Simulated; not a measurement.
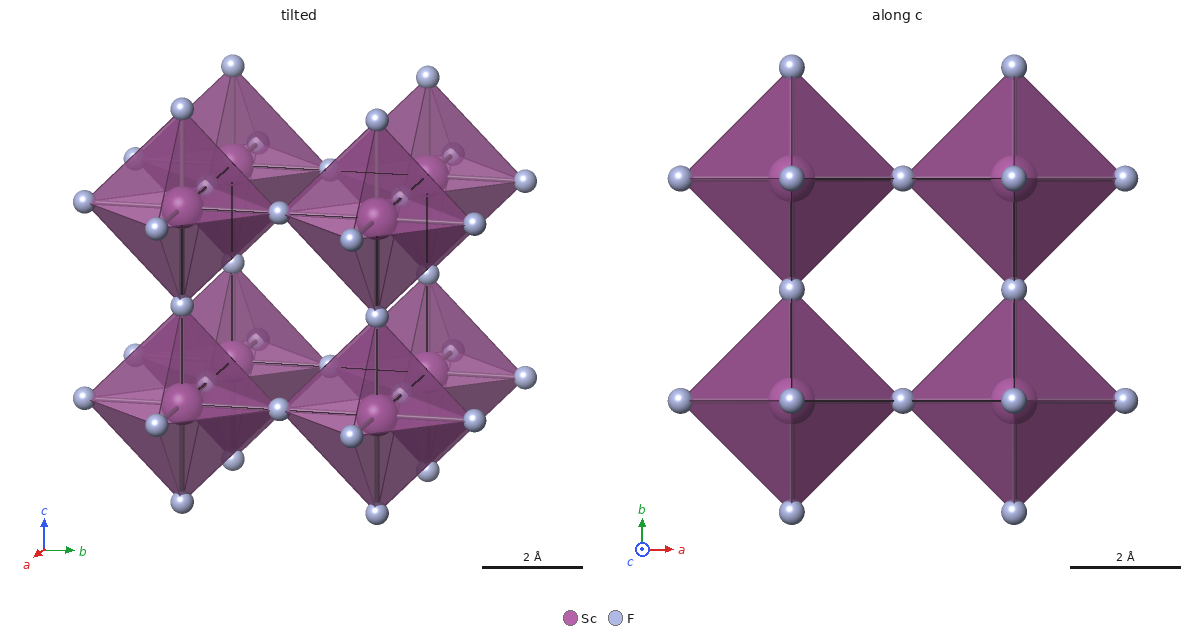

View slightly off an axis and along the c axis, drawn as a polyhedral model. The lines enclose the conventional unit cell; boundary atoms appear with their images. Some neighbours outside the box are added. Cell: a = 4.063 Å, b = 4.063 Å, c = 4.063 Å, α = 90.00°, β = 90.00°, γ = 90.00°.

- It has the composition ScF3.
- The atoms follow space group Pm-3m (No. 221); the Bravais lattice is primitive cubic.
- This arrangement goes by the name ReO₃ type.
- The cell has 4 atoms, namely 1 Sc, 3 F.
- The polyhedra are ScF6 octahedra; they share corners.
- Around each Sc lie six F in an octahedral arrangement at about 2.0 Å. Each F atom is coordinated by two Sc in a linear arrangement at about 2.0 Å.
- The bonds build a three-dimensional framework.

It goes back to a structure as deposited in the Crystallography Open Database. Earlier steps of the study, as a rule a relaxation of our own, may have changed the cell and positions, so they can lie some per cent off the listed ones. It went into a calculation with the program.

Timing: the run behind this (4 atoms in its input, 2 SCF iterations) took 8.9 s on one thread of Arm Neoverse N1, with a peak memory of 0.38 GiB. The host was shared, so the time is rough. The program was a development build.
